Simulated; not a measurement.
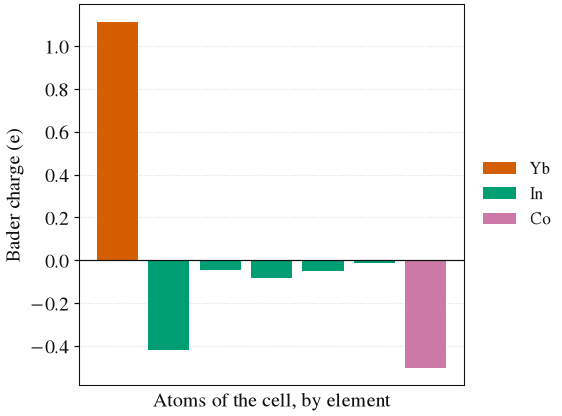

Bader charges of the atoms (positive: electrons lost). System: YbIn₅Co, space group P1 (No. 1), 7 atoms in the cell, a distorted cell. Computed with an electronic-structure code: DFT with PBE, PAW plane waves, spin-polarised, 4×4×3 k mesh, 420 eV cutoff.

The Bader charges are Yb +1.11 e, In from −0.42 to −0.01 e and Co −0.50 e. Summed over the cell, Yb gives up most (1.1 e) and In takes most (0.6 e). The charges of the In atoms differ by up to 0.41 e, so they sit on unlike sites.

The atoms aren't at rest in this cell (largest force 4.2 eV/Å), so the relaxed material can differ. The run started without moments. The cell is at 15 GPa in this functional. Spin-orbit coupling is left out, which matters for Yb.

The run behind this (7 atoms in its input) needed 2.6 min (wall time) on one thread (processor not recorded). The program was a development build.
